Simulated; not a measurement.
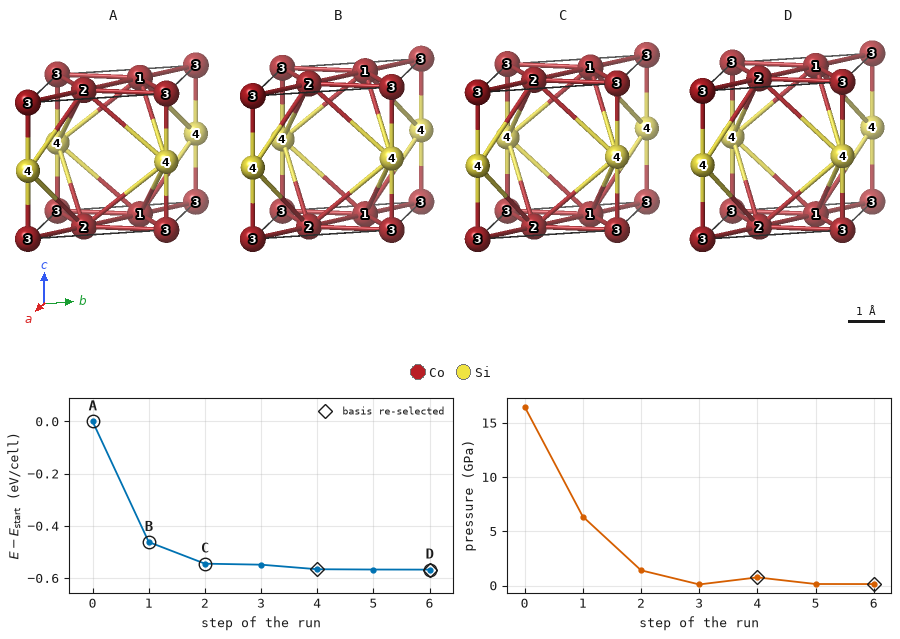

Frames of a relaxation of crystalline Co₃Si (a generated structure, set up in P6/mmm) (coarse preliminary run), marked on the history of the run. Style: ball-and-stick. Shown: the cell of the calculation, slightly off an axis.

Method: DFT PBE, scalar-relativistic, plane waves, PAW. (plane-wave cutoff 420 eV; k-point mesh 6 × 6 × 4; occupations gaussian; smearing width 0.1 eV; collinear spin; cell and atoms relaxed; force threshold 0.04 eV/Å; at most 70 steps)

What happens along the run?

Over 4 accepted moves (6 points after the start) the energy falls by 0.567 eV per cell of the calculation. All forces vanish by symmetry, so only the cell relaxes. Pressure: 16.50 GPa at the start and 0.13 GPa at the end. The SCF was repeated twice at an unchanged geometry on a basis and grid sized afresh for the cell, which shifted the energy by 17.4 meV per cell of the calculation at most. No atom moves by more than 0.005 Å relative to the cell. The volume changes by +11.1 %, with a = b 4.052 → 4.096 Å (+1.1 %), c 3.866 → 4.204 Å (+8.7 %). Near-neighbour distances that change, for instance: Co3–Si4 1.933 → 2.102 Å, Co1–Si4 3.035 → 3.164 Å, Co1–Co2 2.339 → 2.365 Å. The space group stays P6/mmm (No. 191). The program noted that the starting moments weren't kept. The run may lie on a higher electronic state than the lowest, so the end point isn't shown to be the ground-state structure. Energy changes below include the shifts from bases selected anew. From step 0 to 1: volume +5.6 %, energy −0.462 eV per cell of the calculation. From step 1 to 2: volume +3.4 %, energy −82.8 meV per cell of the calculation. From step 2 to 6: volume +1.8 %, energy −22.8 meV per cell of the calculation.

```tsv
step	E − E(0), meV/atom	pressure, GPa	volume, Å³/atom	note
0	0.00	16.50	13.740	
1	-115.43	6.36	14.510	
2	-136.13	1.40	14.997	
3	-137.09	0.10	15.158	
4	-141.46	0.75	15.158	same geometry, new basis
5	-141.74	0.14	15.269	
6	-141.83	0.13	15.269	same geometry, new basis
```

Limits of the set-up: the k-point mesh may be coarse for a cell with partly filled bands.

Run time: the PBE cell relaxation behind this (4 atoms in its input) took 3.6 min of wall time on one thread of Intel Xeon Platinum 8259CL (Skylake/Cascade Lake), with a peak memory of 0.58 GiB. Command: `dft run input.yaml --threads 1 --pin off --max-ram 2560MiB --backend cpu --events-out ev --progress --plain --runs-dir out`. The host was shared, and the program was a development build.
